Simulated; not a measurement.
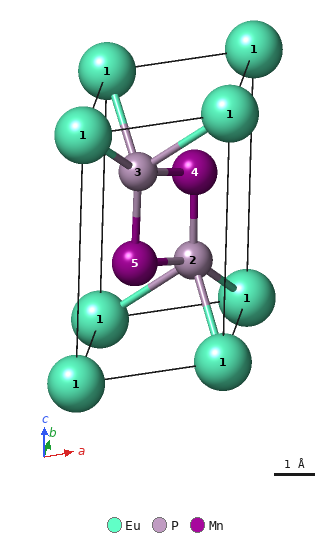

*The structure as given in the input (ball-and-stick view of the reduced cell, seen at an oblique angle; atoms are numbered from 1 in the order of the input).*

Near neighbours in the crystal (not all of them lie inside the picture): Eu has 6 P at 2.91 to 3.01 Å; P has 3 Eu at 2.91 to 3.01 Å and 4 Mn at 2.36 to 2.56 Å; Mn has 4 P at 2.36 to 2.56 Å.

# Run report: EuMn2P2, density-of-states calculation

The run: density-of-states calculation of EuMn2P2 (P1, 5 atoms in the cell). Method and program: DFT with r2SCAN, PAW plane waves, spin-polarised.

The structure is a deliberately distorted cell. It belongs to a series of runs on one base structure; here: another self-consistent electronic state. Figures and captions count atoms from 1; the log counts them from 0 in places.

Output:
```
Eu: projections on atomic orbitals take those of the free atom [Kr 4d10] 4f7 5s2 5p6 5d0 6s2, of charge +0.00 (hamiltonian.pseudopotentials.projection_atoms); the dataset's partial waves leave at most 1.0e-3 of an orbital's norm unspanned inside its sphere
Engine: dft, aarch64-unknown-linux-gnu
Pseudopotentials: kind: paw
Pseudopotential: Eu, paw, valence charge 17, recommended cutoff 500 eV (meta_gga), Eu.paw
Pseudopotential: P, paw, valence charge 5, recommended cutoff 500 eV (meta_gga), P.paw
Pseudopotential: Mn, paw, valence charge 15, recommended cutoff 500 eV (meta_gga), Mn.paw
Functional definition: r2SCAN
  parameter k0 = 0.174
  parameter k1 = 0.065
  parameter a1 = 4.9479
  exchange = r2scan_x(k0 = k0, k1 = k1, a1 = a1)
  correlation = r2scan_c
Crystal: 5 atoms, lattice volume = 96.539 Å³
Basis set: ecut = 500 eV, 2475 PW (Γ), exchange–correlation on 120×120×200 points (64 copies of the dense FFT grid, shifted against one another)
Bands: 44, of which v1, the nominal top of the filled ones, is band 29 counted from 1 (28 counted from 0)
Symmetry: 1 space group operations
Space group: P1 (ITA 1), of the structure as read, at distance tolerance 4.6e-5 Å
Magnetic group: BNS 1.1 (UNI 1), of the structure as read, at distance tolerance 4.6e-5 Å
k-points: 38 of 75 (time reversal used)
Non-local potential: Eu, projectors of the file, l = 0: 3, l = 1: 2, l = 2: 2, l = 3: 3
Non-local potential: P, projectors of the file, l = 0: 2, l = 1: 2, l = 2: 2
Non-local potential: Mn, projectors of the file, l = 0: 3, l = 1: 2, l = 2: 3, l = 3: 1
PAW form: soft (Blöchl's): semilocal exchange-correlation on the pseudo side does not see the compensation charge
PAW frozen core: Eu, regenerated for the run's functional (the file was generated under x = pbe(κ = 0.804, μ = 0.2195149727645171), c = pbe(β = 0.06672455060314922))
PAW frozen core: P, regenerated for the run's functional (the file was generated under x = pbe(κ = 0.804, μ = 0.2195149727645171), c = pbe(β = 0.06672455060314922))
PAW frozen core: Mn, regenerated for the run's functional (the file was generated under x = pbe(κ = 0.804, μ = 0.2195149727645171), c = pbe(β = 0.06672455060314922))
PAW one-centre angular grid: Eu, 2702 points (default); XC on 160 Gauss nodes
PAW one-centre angular grid: P, 302 points (default); XC on 160 Gauss nodes
PAW one-centre angular grid: Mn, 590 points (default); XC on 160 Gauss nodes
Initial density: read from a saved state, or passed on in memory by an earlier SCF of this step, an earlier step, the calling program or the single point that the run made first
Starting moments: Σ|m| = 16 μB on 3 of 5 sites; this step starts from the density that it was given
Initial wavefunctions: pseudopotential atomic-orbital guess
Functional: x = r2scan, c = r2scan; τ floored in thin density (d = 2e-4 eV/Å³)
iter 1 solved again at ethr=7.84e-6 eV; its pass at ethr=3.10e-3 eV (dr2=4.47e-3 eV) is discarded
SCF iter   1: F=-18111.470420 eV  HF=-18111.257504 eV  |F-HF|=2.13e-1  |Δ(HF+E_count)|=         —  Δρ=5.15e-3 (↑5.15e-3 ↓3.56e-3)  dr2=6.35e-3  dr2_τ=4.83e-2  dr2_m=1.53e-2  M=6.863 μB ∫|m|=15.473 μB  β_m=0.30  ethr=7.84e-6  ⟨swp⟩=2.9  Hψ=21911  notcnv=0
eigensolver tolerance schedule calibrated: the retry pair's looser diagonalisation under-reported the residual by θ = 0.30 (0.11/decade); ethr = c·dr2/N_el runs at the constant in force after the calibration composes with the one it found (an armed cap, an earlier calibration), c = 7.7e-2
preconditioner: auto → Kerker (q_TF=auto, 2.499 Å⁻¹)  [metal: Δε(μ)=0.040 eV  Ē_g=10.140 eV  σ=0.100 eV  W_gap=0.10  n_scr=22 (ndim 8)  ℏωp=23.6 eV  f_vac=0.003  D(μ)=2.56/eV (n_scr^D=22)]
spin=Collinear: Kerker preconditioning applied to the charge; magnetization (m = ρ↑ − ρ↓) channel mixes plain (no charge-response kernel on spin).
SCF iter   2: F=-18111.474963 eV  HF=-18111.383842 eV  |F-HF|=9.11e-2  |Δ(HF+E_count)|=   1.26e-1  Δρ=5.54e-3 (↑5.54e-3 ↓2.62e-3)  dr2=2.03e-2  dr2_τ=1.77e-3  dr2_m=1.19e-2  M=6.891 μB ∫|m|=15.527 μB  β_m=0.30  ethr=7.84e-6  ⟨swp⟩=2.6  Hψ=7600  notcnv=0  κ⁻¹=1.0e0(r=1)
SCF iter   3: F=-18111.498644 eV  HF=-18111.436176 eV  |F-HF|=6.25e-2  |Δ(HF+E_count)|=   5.23e-2  Δρ=2.74e-3 (↑2.74e-3 ↓1.83e-3)  dr2=1.53e-3  dr2_τ=9.78e-4  dr2_m=4.16e-3  M=6.871 μB ∫|m|=15.497 μB  β_m=0.30  ethr=7.84e-6  ⟨swp⟩=2.0  Hψ=6383  notcnv=0  κ⁻¹=7.4e-3(r=2)
SCF iter   4: F=-18111.502501 eV  HF=-18111.467680 eV  |F-HF|=3.48e-2  |Δ(HF+E_count)|=   3.15e-2  Δρ=1.85e-3 (↑1.85e-3 ↓1.30e-3)  dr2=2.51e-4  dr2_τ=4.83e-4  dr2_m=2.02e-3  M=6.868 μB ∫|m|=15.492 μB  β_m=0.30  ethr=2.07e-6  ⟨swp⟩=2.0  Hψ=5981  notcnv=0  κ⁻¹=1.1e-3(r=3)
SCF iter   5: F=-18111.504087 eV  HF=-18111.485590 eV  |F-HF|=1.85e-2  |Δ(HF+E_count)|=   1.79e-2  Δρ=1.25e-3 (↑1.25e-3 ↓9.33e-4)  dr2=6.64e-5  dr2_τ=2.33e-4  dr2_m=9.95e-4  M=6.866 μB ∫|m|=15.489 μB  β_m=1.20  ethr=3.39e-7  ⟨swp⟩=2.2  Hψ=5944  notcnv=0
Mixer restart at iter 5: flushing history
spin-set hold released at iteration 5 (site moments contracting): the magnetisation degrees of freedom join the quasi-Newton model from the next iteration; the mixer history was flushed
SCF iter   6: F=-18111.505725 eV  HF=-18111.505237 eV  |F-HF|=4.88e-4  |Δ(HF+E_count)|=   1.96e-2  Δρ=3.32e-4 (↑2.16e-4 ↓3.32e-4)  dr2=4.69e-5  dr2_τ=1.91e-5  dr2_m=2.72e-5  M=6.866 μB ∫|m|=15.490 μB  β_m=1.20  ethr=8.96e-8  ⟨swp⟩=3.0  Hψ=8274  notcnv=0  κ⁻¹=1.0e0(r=1)
SCF iter   7: F=-18111.505750 eV  HF=-18111.505620 eV  |F-HF|=1.30e-4  |Δ(HF+E_count)|=   3.83e-4  Δρ=1.68e-4 (↑1.68e-4 ↓1.68e-4)  dr2=3.32e-5  dr2_τ=6.48e-6  dr2_m=1.31e-7  M=6.866 μB ∫|m|=15.490 μB  β_m=1.20  ethr=6.32e-8  ⟨swp⟩=2.0  Hψ=4995  notcnv=0  κ⁻¹=5.3e-3(r=2)
SCF iter   8: F=-18111.505760 eV  HF=-18111.505733 eV  |F-HF|=2.78e-5  |Δ(HF+E_count)|=   1.13e-4  Δρ=8.39e-5 (↑8.17e-5 ↓8.39e-5)  dr2=1.42e-5  dr2_τ=1.45e-6  dr2_m=9.95e-8  M=6.866 μB ∫|m|=15.490 μB  β_m=1.20  ethr=4.48e-8  ⟨swp⟩=2.0  Hψ=4737  notcnv=0  κ⁻¹=2.6e-3(r=3)
SCF iter   9: F=-18111.505764 eV  HF=-18111.505761 eV  |F-HF|=3.91e-6  |Δ(HF+E_count)|=   2.80e-5  Δρ=3.59e-5 (↑3.45e-5 ↓3.59e-5)  dr2=2.45e-6  dr2_τ=2.52e-7  dr2_m=2.49e-8  M=6.866 μB ∫|m|=15.490 μB  β_m=1.20  ethr=1.92e-8  ⟨swp⟩=2.0  Hψ=5241  notcnv=0  κ⁻¹=3.2e-4(r=4)
SCF iter  10: F=-18111.505765 eV  HF=-18111.505762 eV  |F-HF|=3.07e-6  |Δ(HF+E_count)|=   1.39e-6  Δρ=2.80e-5 (↑2.80e-5 ↓2.79e-5)  dr2=1.15e-6  dr2_τ=1.79e-7  dr2_m=3.77e-9  M=6.866 μB ∫|m|=15.490 μB  β_m=1.20  ethr=3.30e-9  ⟨swp⟩=2.0  Hψ=4450  notcnv=0  κ⁻¹=1.9e-4(r=5)
SCF iter  11: F=-18111.505765 eV  HF=-18111.505765 eV  |F-HF|=6.39e-7  |Δ(HF+E_count)|=   2.73e-6  Δρ=1.49e-5 (↑1.49e-5 ↓1.30e-5)  dr2=2.79e-7  dr2_τ=3.13e-8  dr2_m=3.88e-8  M=6.866 μB ∫|m|=15.490 μB  β_m=1.20  ethr=1.55e-9  ⟨swp⟩=2.0  Hψ=4936  notcnv=0  κ⁻¹=1.3e-4(r=6)
SCF iter  12: F=-18111.505765 eV  HF=-18111.505765 eV  |F-HF|=2.32e-7  |Δ(HF+E_count)|=   7.23e-7  Δρ=1.94e-5 (↑1.94e-5 ↓5.38e-6)  dr2=3.62e-7  dr2_τ=4.30e-9  dr2_m=9.89e-8  M=6.866 μB ∫|m|=15.490 μB  β_m=1.20  ethr=3.76e-10  ⟨swp⟩=2.0  Hψ=4963  notcnv=0  κ⁻¹=5.8e-5(r=7)
SCF iter  13: F=-18111.505765 eV  HF=-18111.505765 eV  |F-HF|=3.29e-8  |Δ(HF+E_count)|=   6.37e-8  Δρ=5.67e-6 (↑5.67e-6 ↓2.91e-6)  dr2=5.80e-8  dr2_τ=4.20e-10  dr2_m=5.49e-9  M=6.866 μB ∫|m|=15.490 μB  ethr=1.35e-10  ⟨swp⟩=10.3  Hψ=26732  notcnv=0
SCF 1 converged in 13 iterations: F = -18111.505765 eV  dr2 = 5.80e-8
  greatest PAW one-centre occupation: 1.004 electrons in one spin orbital (limit 2), on the Mn atom at site 3 (counted from 0), in its partial waves of l = 1
```

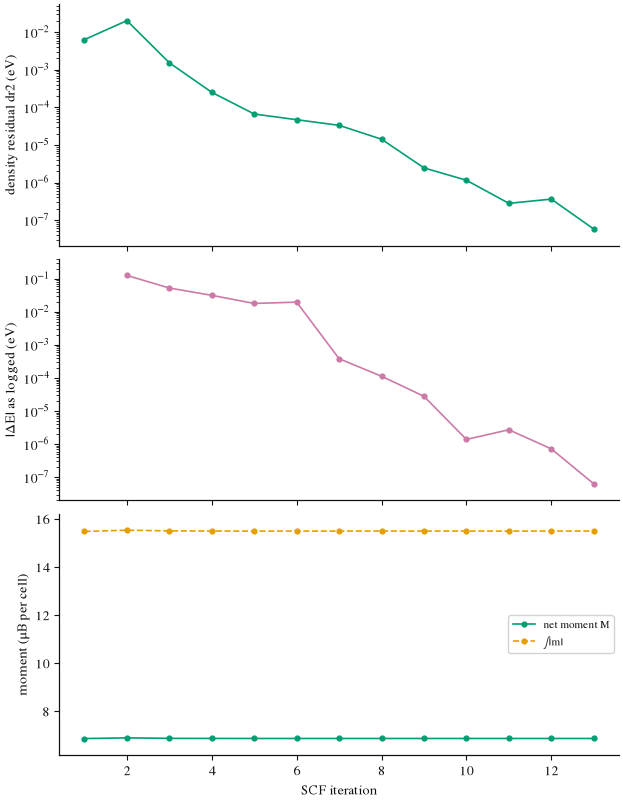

*Convergence of the self-consistent field: density residual dr2, size of the energy change and magnetic moment against the SCF iteration.*

The residual comes down, with one marked jump up, by a factor of about 3, at step 2. The net moment stays at 6.9 μB per cell.

```
this state was not tested for a lower state beside it, because the mixer in use, unlike msr1, does not test its closes by its own steps (another_mixer; see scf.mixing.algorithm and scf.lower_state_search)
SCF converged after 13 iterations
Magnetization: 6.8662 μB (31.9331 up, 25.0669 down)
Absolute magnetization: 15.4908 μB (∫|ρ↑−ρ↓|, with the PAW one-centre terms)
Spin contamination: 4.3339 ħ² per cell (⟨S²⟩ above its minimum at these occupations)
Per-site moments (μB) at R_I (Å): [(6.671123222752795, 1.1990066795172731), (-0.029939179547267113, 0.974713286992804), (-0.02128990398423366, 0.977750677541638), (-3.7400062754524956, 0.977750677541638), (3.742156037327899, 0.974713286992804)]
Free energy (F): -18111.505765 eV
Harris-Foulkes:  -18111.505765 eV  (|F-HF|=3.29e-8)
Internal energy: -18111.410015 eV  (E = F + TS)
E sigma→0 (E₀):  -18111.457890 eV
Entropy (-TS):   -0.095750 eV (-19.150 meV/atom)
Fermi energy:    11.645582 eV
--- Per-component energies (eV) ---
  E_band       = -590.197050
  E_kinetic    = 1101.845299
  E_local      = -6855.248065  (includes V_loc(G=0)·N_el)
  E_nonlocal   = 1030.307520
  E_hartree    = 2822.308992
  E_xc         = -509.300590
  E_vxc        = -680.742947  (∫ρ·V_xc dr)
  E_paw        = -10183.678644  (= ΣΔE_a)
  E_vpaw       = -871.709717  (= ΣTr[D̂ρ^β])
  E_aug_tail   = -0.000008  (compensation charges beyond the density's cutoff)
  E_vtau       = 40.741635  (kinetic-family band-sum trace: ∫τ·v_τ [+ j·A + Jᵃ·Aᵃ] dr)
  E_ewald      = -5517.177493
  E_core_change = -0.467027  (= ΣΔE_core)
  E_smearing   = -0.095750  (= −TS)
  E_closure    = 0.000000  (closes the sum)
  Σ components = -18111.505765   (vs F -18111.505765, Δ=0.00e0)
--- Forces (eV/Å), atoms counted from 1 ---
  atom   1  Eu     0.07615844     0.03747811    -0.27122326
  atom   2  P     -0.25031535     0.54468210    -0.05969156
  atom   3  P     -0.25450984    -0.48690141    -0.50207850
  atom   4  Mn     0.24712757     0.48332058    -0.12320581
  atom   5  Mn     0.18155748    -0.57857241     0.95631610
  max |Σ_I F_I| component: 1.17e-4 eV/Å
--- Stress (GPa, compression-positive) ---
        6.903572       0.614193      -1.891872
        0.614194       1.047105      -1.779058
       -1.891873      -1.779057      -0.309819
  P = ⅓ Tr σ = 2.5470 GPa (25.470 kbar)
--- Band table (eV; the first three rows and the last of 76) ---
  k-point 0 ↑: bands = ["-73.7433", "-68.1424", "-41.2950", "-41.2434", "-41.1327", "-35.7104", "-35.6271", "-35.5934", "-30.9710", "-9.2502", "-9.0542", "-9.0313", "-0.6105", "0.7614", "6.1855", "6.6222", "6.7217", "7.4856", "7.7303", "7.7709", "8.8255", "9.0105", "10.2741", "10.7514", "10.8927", "11.0913", "11.1404", "11.1513", "11.2318", "11.3155", "11.5978", "11.7407", "12.3318", "12.7342", "13.5127", "13.9664", "14.0516", "14.3805", "14.6290", "15.0807", "15.5761", "15.8151", "15.9322", "16.4450"]
  k-point 1 ↑: bands = ["-73.7433", "-68.1424", "-41.2950", "-41.2434", "-41.1327", "-35.7104", "-35.6271", "-35.5934", "-30.9710", "-9.2525", "-9.0541", "-9.0313", "-0.3640", "0.4216", "6.3565", "6.6076", "6.7083", "7.4862", "7.7451", "7.9161", "8.9056", "9.0874", "9.8685", "10.7725", "10.9008", "11.1096", "11.1390", "11.1470", "11.2312", "11.2803", "11.4425", "11.5320", "12.5248", "12.7741", "12.9216", "13.9657", "14.0698", "14.6731", "15.0095", "15.2605", "15.5973", "15.9984", "16.6737", "17.0048"]
  k-point 2 ↑: bands = ["-73.7433", "-68.1424", "-41.2950", "-41.2434", "-41.1327", "-35.7104", "-35.6271", "-35.5934", "-30.9710", "-9.2524", "-9.0542", "-9.0313", "-0.3816", "0.4456", "6.3404", "6.5793", "6.7154", "7.4766", "7.7452", "7.9423", "8.9449", "9.0459", "9.8729", "10.7561", "10.9123", "11.1069", "11.1430", "11.1534", "11.2287", "11.2719", "11.3917", "11.6357", "12.6630", "12.7510", "12.9196", "13.7742", "14.2169", "14.5006", "15.0473", "15.3660", "15.7608", "16.0939", "16.2475", "16.9753"]
  k-point 37 ↓: bands = ["-73.5738", "-68.2972", "-41.1186", "-41.0761", "-40.9703", "-35.8364", "-35.8011", "-35.7625", "-27.3643", "-6.8728", "-6.6235", "-6.5501", "0.4736", "1.0191", "6.0314", "6.4823", "7.4491", "7.5142", "7.8846", "8.0431", "8.5590", "8.7145", "9.1577", "9.8505", "10.0848", "12.0248", "12.5774", "13.0231", "13.1459", "13.8329", "14.5925", "15.6232", "16.4256", "16.8162", "16.9590", "17.2655", "17.3956", "17.5196", "17.5647", "17.6652", "17.7820", "17.9439", "18.3110", "18.4895"]
--- Löwdin populations: 5 sites ---
  site symbol       q [e]    m [muB]
     0     Eu     17.1028     6.9334
     1      P      5.6777    -0.0262
     2      P      5.6774    -0.0652
     3     Mn     14.0846    -4.1083
     4     Mn     14.0787     4.1187
  spilling = 0.006643 (of n_electrons = 57.000000)
```

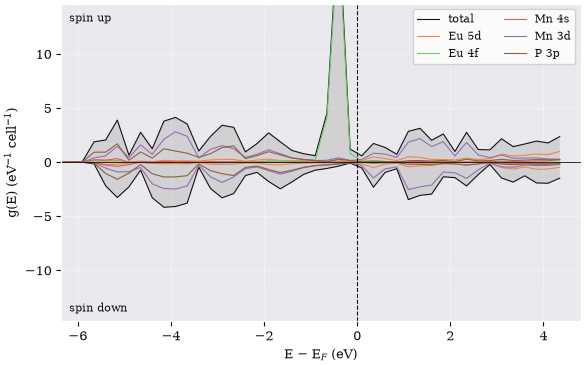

*Density of states (projected on Löwdin-orthogonalised atomic shells), with energies from the Fermi level.*

There are states at the Fermi level: a metal at this level of theory.

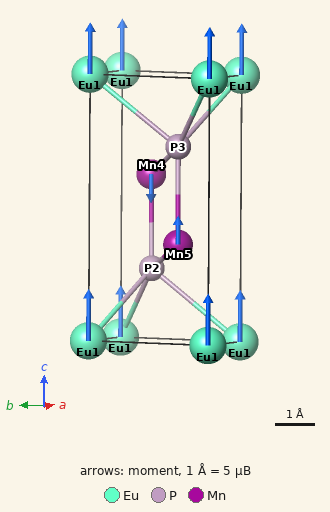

*Magnetic moments of the sites as blue arrows (ball-and-stick view of the reduced cell, seen at an oblique angle; atoms are numbered from 1 in the order of the input); small moments hardly show. The run is collinear, so the axis drawn is arbitrary.*

Site moments: Eu1 (6.67 μB); Mn5 (3.74 μB); Mn4 (−3.74 μB). They are counted near the atoms and needn't add up to the moment of the cell.

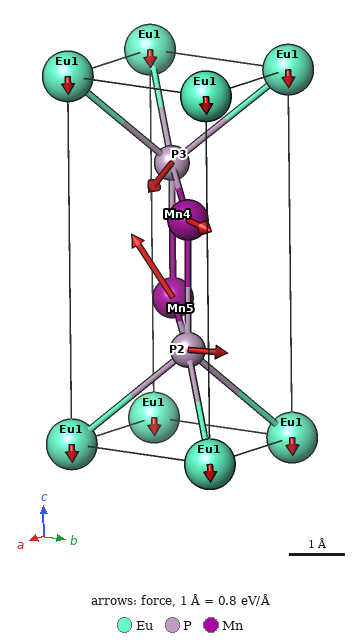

*Forces on the atoms as red arrows (ball-and-stick view of the reduced cell, seen slightly off an axis; atoms are numbered from 1 in the order of the input).*

The largest act on Mn5 (1.13 eV/Å); P3 (0.74 eV/Å); P2 (0.60 eV/Å); Mn4 (0.56 eV/Å). The geometry is not a stationary point of this energy.

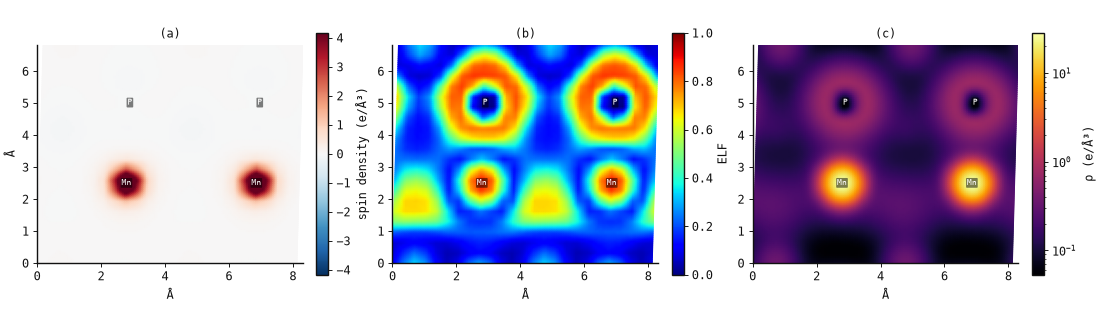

*(a) spin density; (b) electron localisation function; (c) valence pseudo-density on the plane of lattice vectors 1 and 3 of the input at fractional height 0.668 along vector 2, 2 × 1 cells, interpolated from points about 0.3 Å apart.*

The plane passes within 0.2 Å of P and Mn sites. The density in this plane falls to 0.054 e/Å³ at its lowest. The fields are smooth PAW fields, not the true ones close to the nuclei.

The run was set up as follows.

Input file:
```yaml
crystal:
  lattice:
    - [1.982809, 3.545149, 0.055893]
    - [-1.996775, 3.553212, -0.000545]
    - [0.09582, 0.054254, 6.836786]
  atoms:
    - { symbol: Eu, position: [0.003075, 0.998778, 0.999529], spin: 7.0 }
    - { symbol: P, position: [0.336815, 0.320932, 0.268455] }
    - { symbol: P, position: [0.6804, 0.668068, 0.734642] }
    - { symbol: Mn, position: [0.33381, 0.329791, 0.621018], spin: -4.5 }
    - { symbol: Mn, position: [0.671074, 0.673013, 0.367241], spin: 4.5 }
kpoints:
  mp_grid: { grid: [5, 5, 3], shift: [0.0, 0.5, 0.0] }
magnetization:
  spin_polarized: true
scf:
  occupations: { method: fermi_dirac }
  lower_state_search: "off"
  max_iter: 200
hamiltonian:
  pseudopotentials: { kind: paw }
  xc: r2scan
basis:
  ecutwfc: 500
  fft_grid_basis: typed
output:
  forces: true
  stress: true
  eigenvalues: true
  populations: true
  elf: true
  write_potential: true
  volumetric_format: npy
  dos:
    e_range: [-12, 8]
    de: 0.05
    projected: { site_lists: { Eu: [Eu], Mn: [Mn], P: [P] } }
checkpoint:
  read: saved_state
```

Key numbers:

```json
{"quantity": "outcome", "value": "converged"}
{"quantity": "space group (tolerance 0.01 Å)", "value": "P1 (1)"}
{"quantity": "electrons treated", "value": "57"}
{"quantity": "free energy", "value": "−18111.5058 eV"}
{"quantity": "Fermi energy", "value": "11.646 eV"}
{"quantity": "net moment of the cell", "value": "6.87 μB"}
{"quantity": "integrated absolute moment", "value": "15.49 μB"}
{"quantity": "pressure", "value": "2.55 GPa"}
{"quantity": "electronic character", "value": "metal"}
{"quantity": "largest force (length of the vector)", "value": "1.132 eV/Å"}
{"quantity": "hardware", "value": "1 thread of an Arm (aarch64) CPU, shared host"}
{"quantity": "wall time", "value": "2.8 min"}
{"quantity": "peak memory", "value": "0.7 GiB"}
```

Warnings of the run: the state was not tested for a lower one. This electronic state lies 3 meV per atom above the lowest one found.
